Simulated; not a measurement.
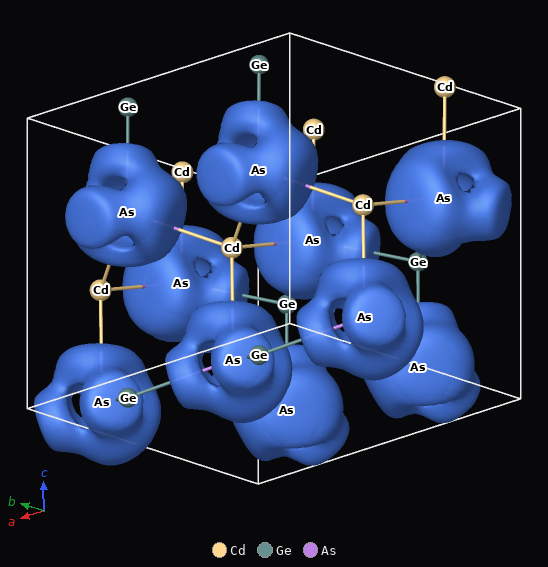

Figure. CdGeAs₂. Isosurface of the ELF at 0.6 (blue), seen at an oblique angle. Only the valence region is drawn (cores and ρ < 0.01 e/Å³ removed). Sticks mark near contacts.

Space group P1; started from the II-IV-V2 ordering on wurtzite lattice prototype, which need not be the ambient phase; changed on purpose from its base cell (shaken).

All numbers below come from an electronic-structure code, DFT, PBEsol, plane waves, PAW.

In a PAW calculation such maps are meaningful between the atoms, not at the nuclei.

The calculation's input:

```
crystal:
  lattice:
    - [8.1210930353, -0.008918791, -0.0288345653]
    - [-0.0079814221, 7.2047977413, -0.0463858246]
    - [-0.024175503, -0.0434583368, 6.7191841116]
  atoms:
    - { symbol: Cd, position: [-0.0018366388, 0.3287955341, -0.0028917856] }
    - { symbol: Ge, position: [0.2501520821, 0.8449447983, 0.0199831883] }
    - { symbol: Ge, position: [0.2553253878, 0.145694331, 0.5037772072] }
    - { symbol: Cd, position: [0.0115715516, 0.6838531135, 0.4742892757] }
    - { symbol: As, position: [0.0028918607, 0.3239359074, 0.5962568856] }
    - { symbol: As, position: [0.2440260954, 0.8592919898, 0.6357754468] }
    - { symbol: As, position: [0.2484028232, 0.1561749592, 0.1595822523] }
    - { symbol: As, position: [0.0025998121, 0.6640261895, 0.1172598412] }
    - { symbol: Cd, position: [0.518973544, 0.3197166773, -0.0014396214] }
    - { symbol: Ge, position: [0.7441733722, 0.8589885404, 0.0073047905] }
    - { symbol: Ge, position: [0.7427320324, 0.1613653793, 0.4974211031] }
    - { symbol: Cd, position: [0.4952732248, 0.6841577313, 0.4841174541] }
    - { symbol: As, position: [0.5040778664, 0.3538905088, 0.6048095293] }
    - { symbol: As, position: [0.7531462653, 0.8401095065, 0.6440037565] }
    - { symbol: As, position: [0.7530810167, 0.1495576001, 0.1280207628] }
    - { symbol: As, position: [0.504728793, 0.6708832485, 0.1066584905] }
kpoints:
  mp_grid: { grid: [2, 4, 4] }
hamiltonian:
  xc: pbesol
scf:
  occupations: { method: fermi_dirac, width: 0.05 }
relax:
  f_tol: 0.01
  cell: {}
  max_steps: 120
output:
  write_density: true
  write_potential: true
  elf: true
  volumetric_format: npy
```

The fields are those of the relaxed geometry.

**Describe the localisation domains.**

The ELF exceeds this value in eight regions on As in which the atom's valence shell and bonds are merged, counted in one cell of 16 atoms. Any copies at cell faces, edges or corners count once. Along the contacts the grid gives the following. Ge–As (2.42 Å): the ELF peaks at about 0.75 between the atoms; localised, covalent bonding. Cd–As (2.59 Å): the ELF is about 0.40 at the midpoint.

Cost: the PBEsol relaxation behind this (16 atoms in its input) needed 86 s of wall time on one NVIDIA H100 GPU, with 2 threads of AMD EPYC 7R13 (Zen 3). The host was shared, so the time is rough. The program was a development build.
